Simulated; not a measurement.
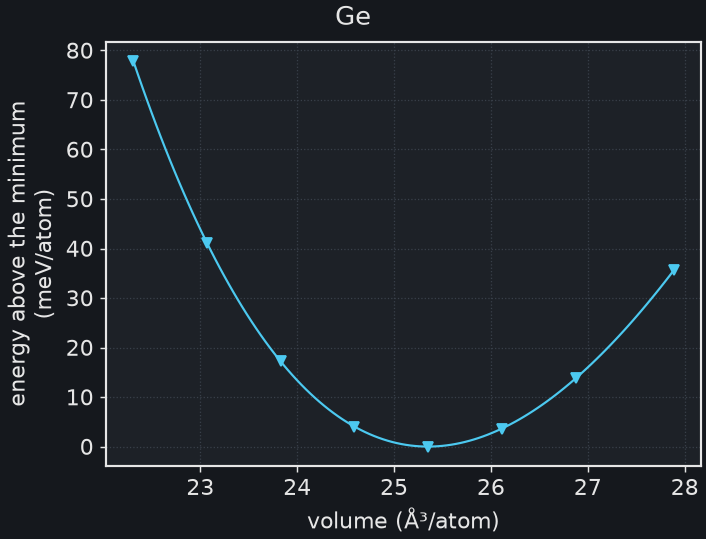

Plotted: energy above the minimum against volume for Ge, space group Cmce (No. 64).

The given structure:
```cif
data_structure
_symmetry_space_group_name_H-M 'P 1'
_symmetry_Int_Tables_number 1
_cell_length_a 5.3863
_cell_length_b 5.3863
_cell_length_c 7.0657
_cell_angle_alpha 90.000
_cell_angle_beta 90.000
_cell_angle_gamma 98.361
_cell_volume 202.81
loop_
_atom_site_label
_atom_site_type_symbol
_atom_site_fract_x
_atom_site_fract_y
_atom_site_fract_z
_atom_site_occupancy
Ge1 Ge 0.31227 0.04534 0.41118 1
Ge2 Ge 0.45466 0.18773 0.08882 1
Ge3 Ge 0.04534 0.31227 0.58882 1
Ge4 Ge 0.18773 0.45466 0.91118 1
Ge5 Ge 0.95466 0.68773 0.41118 1
Ge6 Ge 0.68773 0.95466 0.58882 1
Ge7 Ge 0.81227 0.54534 0.08882 1
Ge8 Ge 0.54534 0.81227 0.91118 1
```

Calculation: third-order Birch-Murnaghan fit to density functional energies at scaled volumes of the given relaxed cell, shape and atoms relaxed at each volume (as far as symmetry leaves them free); energies count from the fitted minimum; plane waves with PAW datasets, Γ-centred k mesh. Level: PBE, no spin polarisation.

wave cutoff 420 eV; k mesh 8×8×6; occupations Gaussian; smearing width 0.1 eV.

What equilibrium volume and bulk modulus follow from the curve?

A third-order Birch–Murnaghan fit gives V0 = 25.35 Å³/atom, B0 = 53.7 GPa and B′ = 4.6.

Limits of the calculation: a crossing between the sampled k points may be missed.

Wall-clock times with 8 atoms in the input, where recorded: PBE cell relaxation, 43 s; PBE fixed-volume relaxation (7 runs), 52 to 71 s each. They ran on 4 threads of Arm Neoverse V1. Launch command: `dft run input.yaml --threads 4 --pin off --max-ram 8192MiB --backend cpu --events-out ev --progress --plain --runs-dir out`. This isn't a like-for-like benchmark. The hosts were shared with other jobs. The program was a development build.
